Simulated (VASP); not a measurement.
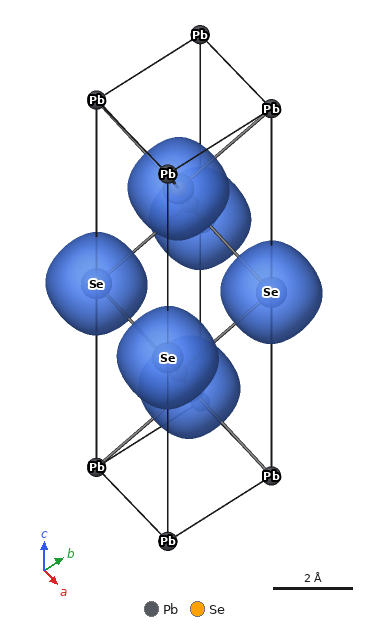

PbSe. Isosurface of the ELF at 0.7 (blue), seen at an oblique angle. Only the valence region is drawn (cores and ρ < 0.01 e/Å³ removed). Sticks mark near contacts.

Space group R-3m; started from the rocksalt prototype, which need not be the ambient phase; changed on purpose from its base cell (epitaxial 111 strain +2.0%).

The calculation used DFT, PBE, plane waves, PAW (VASP 6.6.1).

Core electrons are frozen (PAW), and the valence fields are smoothed inside the atomic spheres.

Question: Describe the localisation domains.

Answer: The surface consists of three regions wrapped around Se (the valence shell of each), counted in one cell of 6 atoms. Regions shared between cells count once.

Values along some short contacts:
Pb–Se (3.11 Å): the ELF is about 0.30 at the midpoint.

Run time: the PBE single point behind this (2 atoms in its input) took 42 s of wall time on one MPI rank of Intel Xeon Platinum 8488C. The command was `mpirun -np 1 vasp_std`. The host was shared, so the time is rough.
